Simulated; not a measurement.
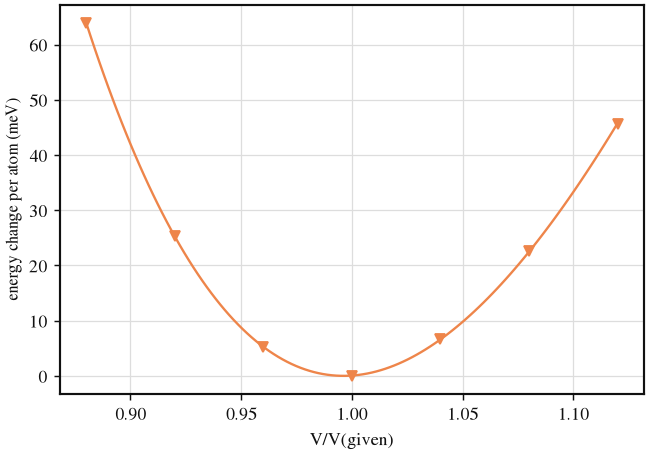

The picture above shows the energy change per atom against V/V(given).

Computed with an electronic-structure code: plane-wave DFT, scalar-relativistic PAW made under PBE with cores redone for the functional, no dispersion; the given relaxed cell is scaled uniformly, energy at zero smearing counts from the unscaled cell, pressure at the given Fermi-Dirac smearing is positive in compression. Level: revPBE, no spin polarisation.

> For which of these solids was it computed?
A. C, Im-3m (No. 229), 6.8 Å³/atom
B. Cu, P6_3/mmc (No. 194), 12.3 Å³/atom
C. Sc, Fd-3m (No. 227), 39.0 Å³/atom

A, C: energy change per atom from 0.00 meV to 63.98 meV, V0 6.769 Å³/atom, B0 175 GPa. The others give: Cu, energy change per atom from 0.00 meV to 89.85 meV, V0 12.28 Å³/atom, B0 127 GPa; Sc, energy change per atom from −1.83 meV to 21.68 meV, V0 37.3 Å³/atom, B0 7.36 GPa.

Timing: 21 timed runs behind this (revPBE equation of state) took 0.7 to 3.5 s of wall time each (median 1.8 s), on 2 threads of Arm Neoverse V1 (where recorded). Some hosts were shared, and the program was a development build.
